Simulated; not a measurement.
BeF2

The calculation's input:

```
crystal:
  lattice:
    - [-4.8029779401, 4.8029779401, 4.8029779401]
    - [4.8029779401, -4.8029779401, 4.8029779401]
    - [4.8029779401, 4.8029779401, -4.8029779401]
  atoms:
    - { symbol: Be, position: [0.3138192214, 0.3138192214, 0.3138192214] }
    - { symbol: Be, position: [0.0, 0.0, 0.6861807786] }
    - { symbol: Be, position: [0.0, 0.6861807786, 0.0] }
    - { symbol: Be, position: [0.6861807786, 0.0, 0.0] }
    - { symbol: Be, position: [0.6861807786, 0.6861807786, 0.6861807786] }
    - { symbol: Be, position: [0.0, 0.0, 0.3138192214] }
    - { symbol: Be, position: [0.0, 0.3138192214, 0.0] }
    - { symbol: Be, position: [0.3138192214, 0.0, 0.0] }
    - { symbol: F, position: [0.5, 0.5, 0.5] }
    - { symbol: F, position: [0.1838239395, 0.1921132288, 0.3759371683] }
    - { symbol: F, position: [0.1921132288, 0.3759371683, 0.1838239395] }
    - { symbol: F, position: [0.3759371683, 0.1838239395, 0.1921132288] }
    - { symbol: F, position: [0.8161760605, 0.8078867712, 0.6240628317] }
    - { symbol: F, position: [0.0, 0.0, 0.5] }
    - { symbol: F, position: [0.9917107107, 0.1838239395, 0.8078867712] }
    - { symbol: F, position: [0.1921132288, 0.0082892893, 0.8161760605] }
    - { symbol: F, position: [0.8078867712, 0.6240628317, 0.8161760605] }
    - { symbol: F, position: [0.0082892893, 0.8161760605, 0.1921132288] }
    - { symbol: F, position: [0.0, 0.5, 0.0] }
    - { symbol: F, position: [0.1838239395, 0.8078867712, 0.9917107107] }
    - { symbol: F, position: [0.6240628317, 0.8161760605, 0.8078867712] }
    - { symbol: F, position: [0.8078867712, 0.9917107107, 0.1838239395] }
    - { symbol: F, position: [0.8161760605, 0.1921132288, 0.0082892893] }
    - { symbol: F, position: [0.5, 0.0, 0.0] }
basis:
  ecutwfc: 500
kpoints:
  mp_grid: { grid: [4, 4, 4] }
  band_path:
    path:
      - [[0.0, 0.0, 0.0], [0.5, -0.5, 0.5], [0.0, 0.0, 0.5], [0.0, 0.0, 0.0], [0.25, 0.25, 0.25], [0.5, -0.5, 0.5]]
      - [[0.25, 0.25, 0.25], [0.0, 0.0, 0.5]]
    npoints: 10
hamiltonian:
  xc: r2scan
scf:
  occupations: { method: gaussian, width: 0.02 }
  n_extra_bands: 60
output:
  forces: true
  stress: true
  eigenvalues: true
  populations: true
  dos: { projected: true, de: 0.02, nscf_kmesh: { grid: [6, 6, 6] } }
  bader: false
  write_density: true
  write_potential: true
  elf: true
  volumetric_format: npy
```

Command:

```sh
dft run input.yaml --threads 1 --pin off --max-ram 2560MiB --backend cpu --events-out ev --progress --plain --runs-dir out
```

Below, planes, directions and counts refer to the conventional cell (a = 9.61 Å, b = 9.61 Å, c = 9.61 Å, α = 90.00°, β = 90.00°, γ = 90.00°).

Space group Im-3; a structure generated by program, which may or may not match a known phase.

The calculation used DFT r2SCAN, scalar-relativistic, plane waves, PAW.

> What will maps of the valence pseudo-density and electron localisation function show?

Be–F (1.55 Å): ρ is about 1 e/Å³ halfway; the ELF peaks at about 0.80 in the valence shell of F, 0.6 Å from its nucleus, and is about 0.80 at the midpoint.

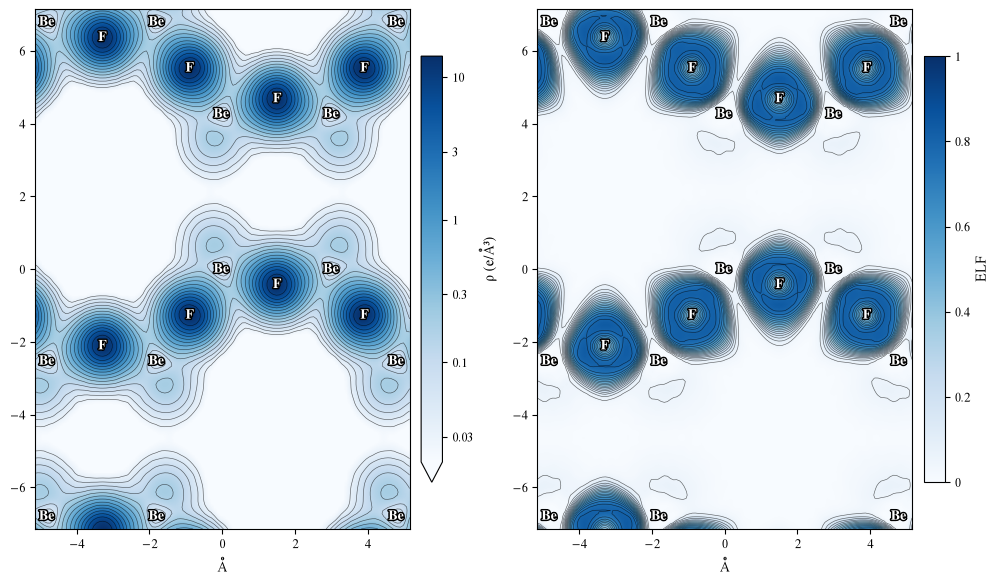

Computed valence pseudo-density and electron localisation function on the (110) plane of the conventional cell, in this order. 

Core electrons are frozen (PAW), and the valence fields are smoothed inside the atomic spheres.

Run time: the r2SCAN single point behind this (24 atoms in its input) took 6.6 min on one thread of Arm Neoverse V1, with a peak memory of 1.9 GiB. The host was shared, so the time is rough. The program was a development build.
